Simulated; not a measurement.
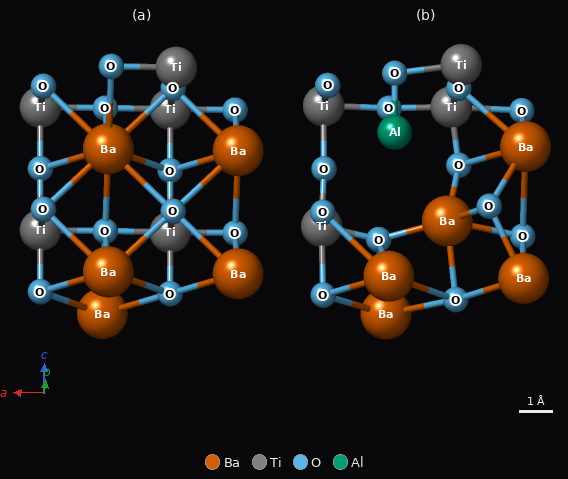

Left: perfect BaTiO$_{3}$. Right: the same region with a pair of point defects, after relaxing the atoms in a supercell of 40 sites. The picture is a ball-and-stick view of the atoms within 5.0 Å of one point, in a slice 4.2 Å thick across the line of sight, seen from a free direction.

Method: DFT, PBEsol, PAW, plane waves. Set-up: plane-wave cutoff 420 eV; k-point mesh 1 × 1 × 1; mesh shifted by (0.25, 0.25, 0.25); collinear spin. Fermi-Dirac smearing of 0.01 eV. The axes drawn are those of the host's conventional cell.

Which defect is it?

Answer. A barium atom is replaced by aluminium and a titanium atom is replaced by barium, the two sites 3.4 Å apart.

The charge state of the cell is 0.

How does the lattice respond?

Answer. In the host the Ba atom has 12 O at 2.81 Å; the Al atom ends with 4 O at 1.80 to 1.84 Å. In the host the Ti atom has 6 O at 1.99 Å; the Ba atom ends with 6 O at 2.25 to 2.70 Å. Of the host's atoms, an oxygen atom moves furthest from its site, by 1.10 Å. The Al atom itself moves 1.36 Å from where it was put. The Ba atom itself moves 0.65 Å from where it was put. The cell's net moment is 1.00 μB.

Limits of the set-up: the periodic images lie only 7.9 Å apart, so the values are limited by the cell's size.

Run time: the run behind this (40 atoms in its input, 3 SCF iterations) took 5.6 min of wall time on 7 threads of Arm Neoverse V2. Launch command: `dft run in.yaml --threads 7 --pin off --max-ram 13300MiB --runs-dir r --events-out ev --progress --plain`. The machine was shared with other jobs. The program was a development build.
